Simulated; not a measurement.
Run report: NiSi₂, geometry relaxation (part 3 of 3)

NiSi₂ (I4/mmm, 3 atoms in the cell); DFT, PBE, PAW with the program's default frozen-core files, scalar-relativistic, no spin polarisation; cutoff 420 eV, 14×14×14 k-mesh, Fermi–Dirac smearing of 0.05 eV. The structure was built on a prototype by a generator; it need not be a known phase. It belongs to a series of runs on one base structure; here: cell relaxed at zero pressure.

Output, continued:
```
--- Per-component energies (eV) ---
  E_band       = -319.828385
  E_kinetic    = 368.868655
  E_local      = -4788.368282  (includes V_loc(G=0)·N_el)
  E_nonlocal   = 689.253360
  E_hartree    = 2076.294370
  E_xc         = -197.477577
  E_vxc        = -206.008038  (∫ρ·V_xc dr)
  E_paw        = -2658.174262  (= ΣΔE_a)
  E_vpaw       = -536.163395  (= ΣTr[D̂ρ^β])
  E_aug_tail   = 0.000574  (compensation charges beyond the density's cutoff)
  E_ewald      = -2601.679302
  E_smearing   = -0.013907  (= −TS)
  E_closure    = -0.000000  (closes the sum)
  Σ components = -7111.296372   (vs F -7111.296372, Δ=0.00e0)
--- Forces (eV/Å), atoms counted from 1 ---
  atom   1  Ni     0.00000000     0.00000000     0.00000000
  atom   2  Si     0.00000000    -0.00000000    -0.00044302
  atom   3  Si    -0.00000000    -0.00000000     0.00044302
  max |Σ_I F_I| component: 9.02e-17 eV/Å
--- Stress (GPa, compression-positive) ---
        0.002703       0.000000      -0.000000
        0.000000       0.002703       0.000000
       -0.000000      -0.000000      -0.018163
  P = ⅓ Tr σ = -0.0043 GPa (-0.043 kbar)
--- Band table (eV; the first three rows and the last of 244) ---
  k-point 0: bands = ["-90.1759", "-50.8173", "-50.4762", "-50.4762", "-0.4909", "8.1933", "10.0658", "10.0658", "10.6881", "11.3600", "11.5704", "13.4951", "14.8345", "15.1047", "15.1047", "15.6248", "15.6248"]
  k-point 1: bands = ["-90.1758", "-50.8173", "-50.4764", "-50.4764", "-0.3576", "8.2543", "9.8763", "9.8991", "10.6751", "11.2449", "11.7670", "13.2779", "13.6817", "14.5789", "15.3567", "15.5808", "16.5715"]
  k-point 2: bands = ["-90.1758", "-50.8172", "-50.4769", "-50.4768", "0.0394", "8.4010", "9.4503", "9.4663", "10.6456", "10.8600", "11.8925", "12.9268", "13.1086", "13.9435", "14.7146", "15.5788", "18.3641"]
  k-point 243: bands = ["-90.1758", "-50.8176", "-50.4762", "-50.4762", "1.7374", "3.2178", "9.8635", "10.3162", "11.0643", "11.0643", "11.4274", "11.5361", "11.5361", "15.0630", "16.9317", "21.7340", "21.7860"]
--- Relaxed structure (9 steps of the walk, 9 accepted, 2 SCFs on fresh bases) ---
  F+E_penalty+E_count = -7111.29637153 eV   max|allowed force component| = 4.430e-4 eV/Å   (the final SCF, on the basis selected at the relaxed cell)
  cell:  # Å, volume = 38.5873 Å³
    - [-1.6561845600796599, 1.6561845600796599, 3.516954659474503]
    - [1.6561845600796599, -1.6561845600796599, 3.516954659474503]
    - [1.6561845600796599, 1.6561845600796599, -3.516954659474503]
  atoms:
    - { symbol: Ni, position: [1.6466558111897948e-19, 1.646655811189795e-19, 2.2055584457523487e-35] }
    - { symbol: Si, position: [0.3321208056373233, 0.3321208056373233, -7.250011779759759e-36] }
    - { symbol: Si, position: [-0.3321208056373233, -0.3321208056373233, -1.4805572677763735e-35] }
```

File v_z.tsv:
```
# z_ang	v_es[eV]	v_tot[eV]
# format = dft-planar-average/11
# xc	pbe
# density_cutoff_ev	1680
# datasets	Ni=:simpson_from_first_knot:soft	Si=:simpson_from_first_knot:soft
# lattice	-1.656184560	1.656184560	3.516954659
# lattice	1.656184560	-1.656184560	3.516954659
# lattice	1.656184560	1.656184560	-3.516954659
# sites	3
# site	28	0.000000000	0.000000000	0.000000000
# site	14	-0.000000000	0.000000000	2.336107630
# site	14	0.000000000	-0.000000000	-2.336107630
0.000000	-7.493832e0	-2.139600e1
0.140850	-7.229201e0	-2.107714e1
0.281700	-6.447736e0	-2.013588e1
0.422550	-5.185887e0	-1.861418e1
0.563400	-3.502555e0	-1.657576e1
0.704250	-1.476821e0	-1.411076e1
0.845100	7.925202e-1	-1.135050e1
0.985950	3.184514e0	-8.472425e0
1.126800	5.552036e0	-5.678004e0
1.267651	7.728147e0	-3.151588e0
1.408501	9.556715e0	-1.028173e0
1.549351	1.094772e1	6.229667e-1
1.690201	1.191726e1	1.806160e0
1.831051	1.255564e1	2.584279e0
1.971901	1.292977e1	3.022085e0
2.112751	1.305367e1	3.161244e0
2.253601	1.292977e1	3.022085e0
2.394451	1.255564e1	2.584279e0
2.535301	1.191726e1	1.806160e0
2.676151	1.094772e1	6.229667e-1
2.817001	9.556715e0	-1.028173e0
2.957851	7.728147e0	-3.151588e0
3.098701	5.552036e0	-5.678004e0
3.239551	3.184514e0	-8.472425e0
3.380401	7.925202e-1	-1.135050e1
3.521251	-1.476821e0	-1.411076e1
3.662101	-3.502555e0	-1.657576e1
3.802952	-5.185887e0	-1.861418e1
3.943802	-6.447736e0	-2.013588e1
4.084652	-7.229201e0	-2.107714e1
```

Trajectory as extended XYZ (Å, eV, eV/Å), 11 frames, from step=1 to step=11:
```
3
Lattice="-1.4781 1.4781 3.6213 1.4781 -1.4781 3.6213 1.4781 1.4781 -3.6213" Properties=species:S:1:pos:R:3:forces:R:3 step=1 energy=-7110.42342 pressure_GPa=39.88
Ni    0.0000    0.0000    0.0000    0.0000   0.0000   0.0000
Si    0.0000    0.0000    2.4263    0.0000   0.0000  -0.1562
Si    0.0000    0.0000   -2.4263    0.0000   0.0000   0.1562
3
Lattice="-1.5400 1.5400 3.6539 1.5400 -1.5400 3.6539 1.5400 1.5400 -3.6539" Properties=species:S:1:pos:R:3:forces:R:3 step=2 energy=-7111.00225 pressure_GPa=17.32
Ni    0.0000    0.0000    0.0000    0.0000   0.0000   0.0000
Si    0.0000    0.0000    2.4471    0.0000   0.0000  -0.1813
Si    0.0000    0.0000   -2.4471    0.0000   0.0000   0.1813
3
Lattice="-1.6107 1.6107 3.6274 1.6107 -1.6107 3.6274 1.6107 1.6107 -3.6274" Properties=species:S:1:pos:R:3:forces:R:3 step=3 energy=-7111.24799 pressure_GPa=2.38
Ni    0.0000    0.0000    0.0000    0.0000   0.0000   0.0000
Si    0.0000    0.0000    2.4207    0.0000   0.0000  -0.0912
Si    0.0000    0.0000   -2.4207    0.0000   0.0000   0.0912
3
Lattice="-1.6371 1.6371 3.5901 1.6371 -1.6371 3.5901 1.6371 1.6371 -3.5901" Properties=species:S:1:pos:R:3:forces:R:3 step=4 energy=-7111.27265 pressure_GPa=-0.84
Ni    0.0000    0.0000    0.0000    0.0000   0.0000   0.0000
Si    0.0000    0.0000    2.3900    0.0000   0.0000  -0.0356
Si    0.0000    0.0000   -2.3900    0.0000   0.0000   0.0356
3
Lattice="-1.6484 1.6484 3.5284 1.6484 -1.6484 3.5284 1.6484 1.6484 -3.5284" Properties=species:S:1:pos:R:3:forces:R:3 step=5 energy=-7111.27901 pressure_GPa=-0.10
Ni    0.0000    0.0000    0.0000    0.0000   0.0000   0.0000
Si    0.0000    0.0000    2.3410    0.0000   0.0000   0.0651
Si    0.0000    0.0000   -2.3410    0.0000   0.0000  -0.0651
3
Lattice="-1.6478 1.6478 3.5284 1.6478 -1.6478 3.5284 1.6478 1.6478 -3.5284" Properties=species:S:1:pos:R:3:forces:R:3 step=6 energy=-7111.27924 pressure_GPa=-0.01
Ni    0.0000    0.0000    0.0000    0.0000   0.0000   0.0000
Si    0.0000    0.0000    2.3452    0.0000   0.0000  -0.0139
Si    0.0000    0.0000   -2.3452    0.0000   0.0000   0.0139
3
Lattice="-1.6473 1.6473 3.5304 1.6473 -1.6473 3.5304 1.6473 1.6473 -3.5304" Properties=species:S:1:pos:R:3:forces:R:3 step=7 energy=-7111.27926 pressure_GPa=-0.00
Ni    0.0000    0.0000    0.0000    0.0000   0.0000   0.0000
Si    0.0000    0.0000    2.3459    0.0000   0.0000  -0.0002
Si    0.0000    0.0000   -2.3459    0.0000   0.0000   0.0002
3
Lattice="-1.6473 1.6473 3.5304 1.6473 -1.6473 3.5304 1.6473 1.6473 -3.5304" Properties=species:S:1:pos:R:3:forces:R:3 step=8 energy=-7111.29495 pressure_GPa=0.80
Ni    0.0000    0.0000    0.0000    0.0000   0.0000   0.0000
Si    0.0000    0.0000    2.3459    0.0000   0.0000  -0.0014
Si    0.0000    0.0000   -2.3459    0.0000   0.0000   0.0014
3
Lattice="-1.6547 1.6547 3.5192 1.6547 -1.6547 3.5192 1.6547 1.6547 -3.5192" Properties=species:S:1:pos:R:3:forces:R:3 step=9 energy=-7111.29628 pressure_GPa=0.13
Ni    0.0000    0.0000    0.0000    0.0000   0.0000   0.0000
Si    0.0000    0.0000    2.3377    0.0000   0.0000   0.0002
Si    0.0000    0.0000   -2.3377    0.0000   0.0000  -0.0002
3
Lattice="-1.6562 1.6562 3.5170 1.6562 -1.6562 3.5170 1.6562 1.6562 -3.5170" Properties=species:S:1:pos:R:3:forces:R:3 step=10 energy=-7111.29631 pressure_GPa=-0.00
Ni    0.0000    0.0000    0.0000    0.0000   0.0000   0.0000
Si    0.0000    0.0000    2.3361    0.0000   0.0000  -0.0005
Si    0.0000    0.0000   -2.3361    0.0000   0.0000   0.0005
3
Lattice="-1.6562 1.6562 3.5170 1.6562 -1.6562 3.5170 1.6562 1.6562 -3.5170" Properties=species:S:1:pos:R:3:forces:R:3 step=11 energy=-7111.29637 pressure_GPa=-0.00
Ni    0.0000    0.0000    0.0000    0.0000   0.0000   0.0000
Si    0.0000    0.0000    2.3361    0.0000   0.0000  -0.0004
Si    0.0000    0.0000   -2.3361    0.0000   0.0000   0.0004
```

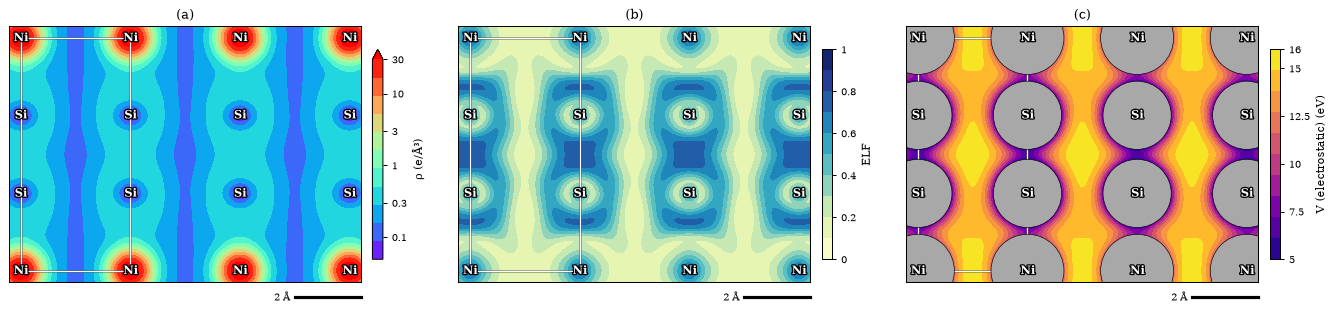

(a) valence charge density (pseudo); (b) electron localisation function; (c) electrostatic potential energy of an electron on the (100) plane of the conventional cell. Grey discs, where drawn, cover atomic cores. The section cuts through Ni and Si sites. Si–Ni (2.34 Å): the density is about 0.45 e/Å³ at the midpoint; the ELF is about 0.45 at the midpoint. Si–Si (2.36 Å): the density is about 0.47 e/Å³ at the midpoint, a local maximum along the line; the ELF peaks at about 0.75 between the atoms (a covalent bond). Away from the nuclei the density in this plane falls to 0.14 e/Å³ at its lowest. The strong features right at Ni lie inside the PAW spheres (semicore, d or f shells) and say nothing about bonding. Outside the cores the potential energy rises away from the atoms and is highest about 1.7 Å from the nearest atoms; outside the discs it spans about 10 eV, and its zero is arbitrary. The plotted fields are those of the smooth pseudo-waves, so they aren't physical inside the PAW spheres.

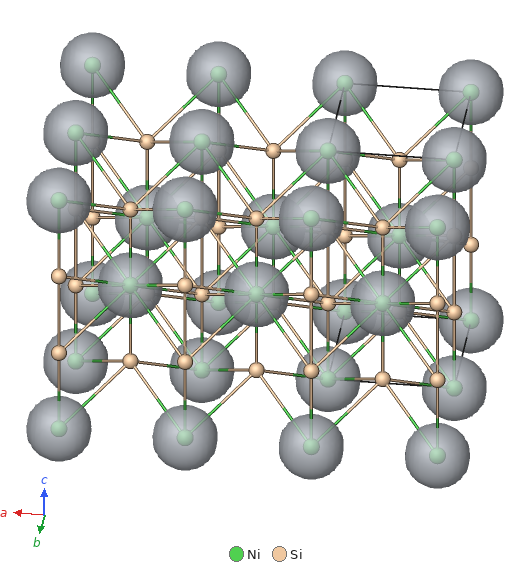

Isosurface of the valence electron density at 0.8 e/Å³ (grey), seen at an oblique angle. Sticks mark near contacts. The outline is the cell set on symmetry axes. At this value the density breaks into separate islands; it holds about 60 % of the electrons treated as valence (semicore included). It is pinched off along the Si–Ni (2.34 Å), Si–Si (2.36 Å) and Si–Ni (2.62 Å) contacts. On the grid the lowest density along these lines, outside the cores, is 0.45 e/Å³ (Si–Ni, 2.34 Å), 0.47 e/Å³ (Si–Si, 2.36 Å) and 0.3 e/Å³ (Si–Ni, 2.62 Å).

The run was set up as follows.

Input:
```yaml
crystal:
  lattice:
    - [-1.4781007833, 1.4781007833, 3.6213469191]
    - [1.4781007833, -1.4781007833, 3.6213469191]
    - [1.4781007833, 1.4781007833, -3.6213469191]
  atoms:
    - { symbol: Ni, position: [0.0, 0.0, 0.0] }
    - { symbol: Si, position: [0.335, 0.335, 0.0] }
    - { symbol: Si, position: [-0.335, -0.335, 0.0] }
kpoints:
  mp_grid: { grid: [14, 14, 14] }
scf:
  occupations: { method: fermi_dirac, width: 0.05 }
hamiltonian:
  xc: pbe
  pseudopotentials: { kind: paw }
output:
  forces: true
  stress: true
  write_density: true
  write_potential: true
  elf: true
  volumetric_format: npy
relax:
  f_tol: 0.005
  max_steps: 40
  cell: {}
```

Command:
```bash
dft run input.yaml --threads 1 --pin off --max-ram 3072MiB --backend cpu --events-out ev --progress --plain --runs-dir out
```

Key numbers:

| quantity | value |
| --- | --- |
| outcome | converged |
| space group (tolerance 0.01 Å) | I4/mmm (139) |
| electrons treated | 26 |
| free energy | −7111.2964 eV |
| Fermi energy | 13.585 eV |
| pressure | 0.00 GPa |
| final volume | 38.59 Å³ |
| largest force (length of the vector) at the end | under 0.001 eV/Å |
| final cell | a = 4.226 Å, b = 4.226 Å, c = 4.226 Å, α = 133.85°, β = 133.85°, γ = 67.33° |
| hardware | 1 thread of Intel Xeon (Granite Rapids), 32 GiB of memory available, shared host |
| wall time | 49 s |
| peak memory | 0.5 GiB |

Remarks:

The run has no spin polarisation, so a magnetic state may lie lower.
